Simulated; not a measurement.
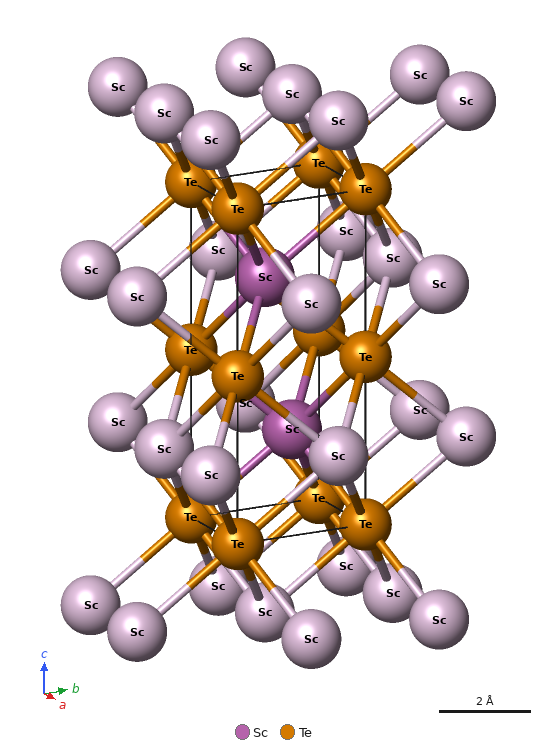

Shown here is a ball-and-stick view of the crystal, taken slightly off an axis. The lines enclose the conventional unit cell; boundary atoms appear with their images. Atoms of adjacent cells appear where they bond to atoms in the box, in fainter colours.

ScTe, anti-NiAs type, space group P6_3/mmc (No. 194), a = 3.987 Å, b = 3.987 Å, c = 7.497 Å, α = 90.00°, β = 90.00°, γ = 120.00°. The structure comes from a structure type known for this compound. Earlier steps of the study, as a rule a relaxation of our own, may have changed the cell and positions, so they can lie some per cent off the listed ones. The program was used for an electronic-structure calculation on it.

This one geometry was computed with an electronic-structure code (DFT, plane waves, PAW) at four levels of theory: LDA, PBEsol, PBE with spin-orbit coupling and r2SCAN.

Which level gives the highest pressure at this volume, and what does that say about its equilibrium volume?

Highest: PBE with spin-orbit coupling (0.0 GPa) and r2SCAN (-0.2 GPa), which points to the largest equilibrium volume. Lowest, with the smallest volume: LDA (-4.9 GPa). Levels within 0.5 GPa of each other can't be told apart.

How does the band gap change with the level of theory?

All levels give a metal.

Collect the results in a table.

| level | cutoff (eV) | k-mesh of the run's cell | gap (eV) | pressure (GPa) |
| --- | --- | --- | --- | --- |
| LDA | 420 | 10×10×6 | metal | -4.9 |
| PBEsol | 420 | 10×10×6 | metal | -2.9 |
| PBE with spin-orbit coupling | 420 | 10×10×6 | metal | 0.0 |
| r2SCAN | 500 | 10×10×6 | metal | -0.2 |

Gaps are taken on the k-mesh or band path of each run.

Wall times with 4 atoms in the input: LDA single point, 7.1 s; PBEsol single point, 7.6 s; r2SCAN single point, 21 s; PBE single point with spin-orbit coupling, 66 s. They ran on 2 threads of Arm Neoverse V1. Launch command: `dft run input.yaml --threads 2 --pin off --max-ram 2662MiB --backend cpu --events-out ev --progress --plain --runs-dir out`. This isn't a like-for-like benchmark. The hosts were shared with other jobs. The program was a development build.
